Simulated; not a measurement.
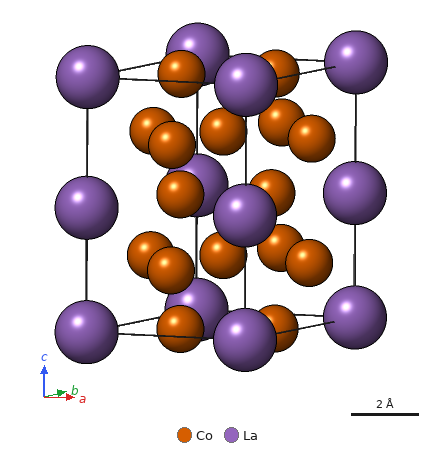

Shown here is a spheres-only view of the crystal, taken from a general direction. The frame is the unit cell; atoms at its boundary are shown with their periodic copies. Cell: a = 4.948 Å, b = 5.026 Å, c = 7.879 Å, α = 90.47°, β = 89.75°, γ = 62.65°.

Its composition is LaCo$_{5}$. There is no symmetry operation other than the lattice translations (P1). With Z = 2, the cell contains 2 La, 10 Co.

Provenance: a known structure type with the cell strained and the atoms shaken on purpose; not relaxed. A calculation with the program used it as input.

At this level of theory the cell isn't at rest (force components up to 2.9 eV/Å), so its distances can differ from those at equilibrium, the more so the softer the solid.

Run time: the run behind this (12 atoms in its input) took 64 s of wall time on 2 threads (processor not recorded). The program was a development build.
